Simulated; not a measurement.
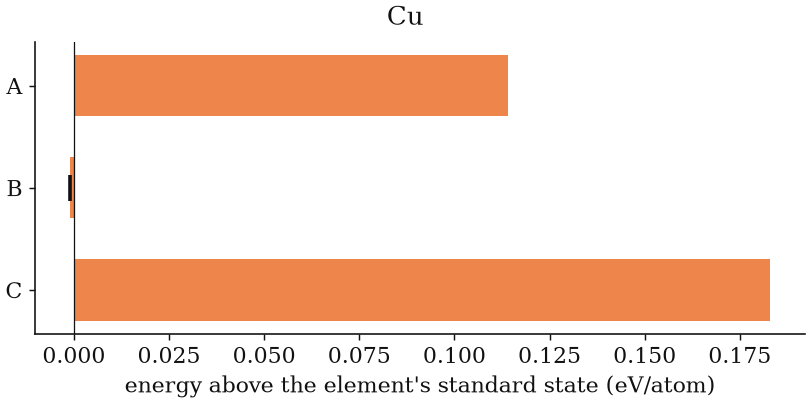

The figure shows the energy above the element's standard state of each starting structure type for Cu. The labels are replaced by letters. In alphabetical order the cases are: alpha-gallium type; beta-tungsten (A15); iodine type.

How it was computed, with an electronic-structure code: a formula put on the sites of a structure type, uncorrected energy per atom over the elements' standard states (H N O F Cl as gases), plane-wave PAW DFT, cell and atoms relaxed at 0 K and 0 GPa, spin start parallel or as listed, metals to 4 meV/atom. Level: PBEsol, no spin polarisation.

- wave cutoff: 420 eV

The names give the starting types; a cell can relax into another structure.

Which letter stands for which starting structure type?

A: beta-tungsten (A15) (0.114 eV/atom); B: iodine type (−0.001 eV/atom); C: alpha-gallium type (0.183 eV/atom).

Timing: 3 timed runs behind this (PBEsol cell relaxation) took 63 s to 7.8 min of wall time each, on one thread (processor not recorded). The program was a development build.
